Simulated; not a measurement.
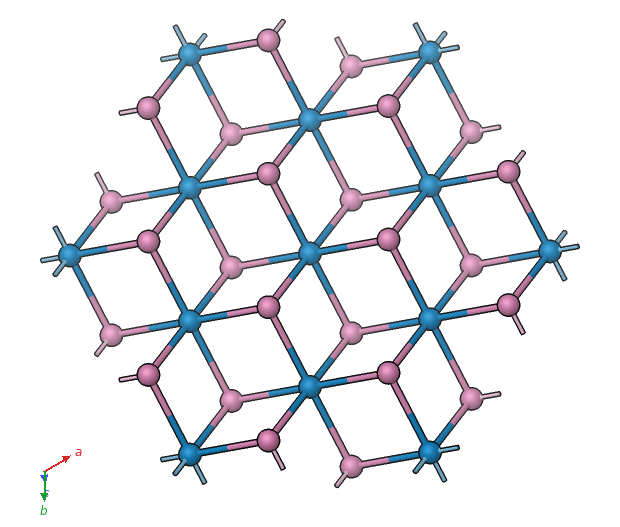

The picture shows a finite piece of the underlying net of a crystal structure, nodes on the atoms' positions. Nodes are coloured by topological kind. One layer is drawn. Edges to nodes outside the piece are drawn as stubs.

### What net is this?

A binodal (3,6)-connected, two-periodic (layers) net. It is the kgd net, known from the layers of CdI2 (1T type).

### Give point symbol and coordination sequence of each kind of node.

3-connected node: 4^3, sequence 3, 12, 9, 24; 6-connected node: 4^6.6^6.8^3, sequence 6, 6, 18, 12.

The net was derived as follows. MoN₂ (space group P-3m1, No. 164). Coordinates: the geometry relaxed with DFT, PBE, PAW with the program's default frozen-core files, scalar-relativistic; the starting structure was generated, so it need not be a known form of this composition. Bonds are taken as Mo–N below 2.3 Å; no other contact counts. Simplification: prune 0- and 1-connected atoms, fold 2-connected ones into links. N is a 3-connected node; Mo is a 6-connected node, in the ratio 2:1.

Time and hardware: the run behind this (3 atoms in its input) took 3.7 min on one thread (processor not recorded). The program was a development build.
